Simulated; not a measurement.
# Zr2S: what the fields show

```xyz
6
Lattice="5.4755 0.0000 0.0000 0.0000 5.4755 0.0000 0.0000 0.0000 5.4755" Properties=species:S:1:pos:R:3 pbc="T T T"
Zr    1.3689    1.3689    4.1067
Zr    4.1067    1.3689    1.3689
Zr    1.3689    4.1067    1.3689
Zr    4.1067    4.1067    4.1067
S     0.0000    0.0000    0.0000
S     2.7378    2.7378    2.7378
```

Space group Pn-3m; a structure generated by program, which may or may not match a known phase.

Level of theory: DFT PBE, scalar-relativistic, plane waves, PAW.

Core electrons are frozen (PAW), and the valence fields are smoothed inside the atomic spheres.

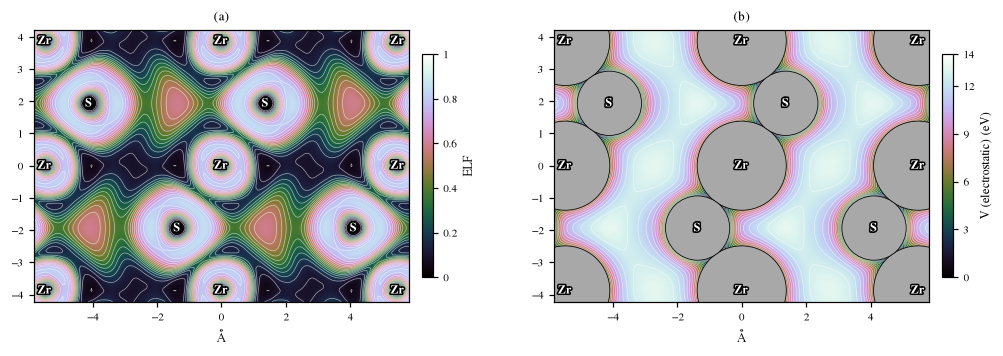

Figure 1. (a) ELF; (b) electrostatic potential (local pseudopotential plus Hartree) felt by an electron on the (101) plane of the conventional cell. Grey discs cover the atomic cores in the potential map.

> What do the fields say about this system?

- The plane passes through Zr and S nuclei.
- Zr–S (2.37 Å): the ELF peaks at about 0.85 in the valence shell of S, 0.8 Å from its nucleus, and is about 0.35 at the midpoint.
- The features right at Zr lie inside the PAW spheres, where the map follows smoothed inner orbitals and isn't to be read closely.
- Outside the cores the potential energy rises away from the atoms and is highest about 2.4 Å from the nearest atoms; its zero is arbitrary.

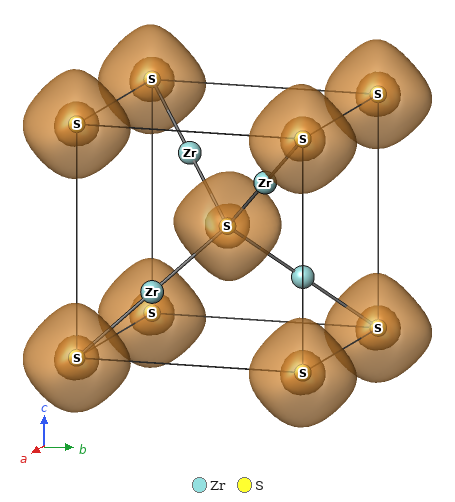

Figure 2. Isosurface of the electron localisation function at 0.65 (orange), seen slightly off an axis. Core shells and regions of very low density are left out. Sticks mark near contacts.

> Where are the electrons localised?

At this value the surface marks out two regions wrapped around S (the valence shell of each), counted in one cell of 6 atoms. Any copies at cell faces, edges or corners count once.

> Does the calculation make it a metal, or give it a gap?

It has no gap at the Fermi level in this calculation.

Run time: a run of the PBE cell relaxation behind this (6 atoms in its input) took 47 s of wall time on one thread of Arm Neoverse V2, with a peak memory of 0.49 GiB. Command: `dft run input.yaml --threads 1 --pin off --max-ram 2560MiB --backend cpu --events-out ev --progress --plain --runs-dir out`. The host was shared with other jobs. The program was a development build.
